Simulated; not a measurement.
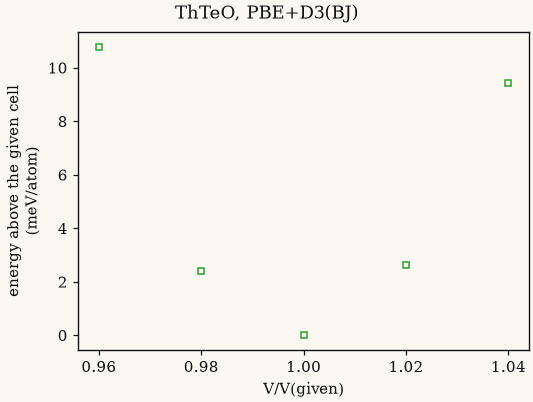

Plotted: energy above the given cell against V/V(given) for ThTeO, space group P4/nmm (No. 129) (cell built by us, not taken from a database).

Structure:
```cif
data_structure
_symmetry_space_group_name_H-M 'P 1'
_symmetry_Int_Tables_number 1
_cell_length_a 4.1140
_cell_length_b 4.1140
_cell_length_c 7.5333
_cell_angle_alpha 90.000
_cell_angle_beta 90.000
_cell_angle_gamma 90.000
_cell_volume 127.50
loop_
_atom_site_label
_atom_site_type_symbol
_atom_site_fract_x
_atom_site_fract_y
_atom_site_fract_z
_atom_site_occupancy
Th1 Th 0.50000 0.00000 0.17029 1
Th2 Th 0.00000 0.50000 0.82971 1
O1 O 0.00000 0.00000 0.00000 1
O2 O 0.50000 0.50000 0.00000 1
Te1 Te 0.50000 0.00000 0.63222 1
Te2 Te 0.00000 0.50000 0.36778 1
```

Method: plane-wave density functional theory, PAW datasets, Gaussian smearing 0.05 eV: equation of state, the given zero-pressure cell scaled in volume with shape and atoms relaxed (as far as symmetry leaves them free). Level: PBE with D3(BJ), no spin polarisation. The state reached is without moments.

```tsv
setting	value
exact exchange fraction	0
fraction rule	fixed
exchange screening	0 1/Å
wave cutoff	420 eV
k mesh	6×6×4
```

V(given) is 21.25 Å³/atom.

From this curve and the settings, what does the calculation give for the pressure at the same points?

The pressure falls from 4.39 GPa at V/V(given) 0.96 to −3.20 GPa at 1.04, and changes sign near 1.00.

```json
{"V/V(given)": "0.96", "pressure (GPa)": "4.39"}
{"V/V(given)": "0.98", "pressure (GPa)": "1.97"}
{"V/V(given)": "1.00", "pressure (GPa)": "-0.09"}
{"V/V(given)": "1.02", "pressure (GPa)": "-1.86"}
{"V/V(given)": "1.04", "pressure (GPa)": "-3.20"}
```

Limits of the calculation: a gap on the mesh alone may be smaller or close between its points; no spin-orbit coupling, which matters for these elements.

Cost: 5 of the runs behind this (inputs of 6 atoms) took 7.6 to 12 s of wall time each (median 10 s), on 8 threads of Arm Neoverse V1. Launch command: `dft run input.yaml --threads 8 --pin off --max-ram 12288MiB --backend cpu --events-out ev --progress --plain --runs-dir out`. The hosts were shared, so the times are rough. The program was a development build.
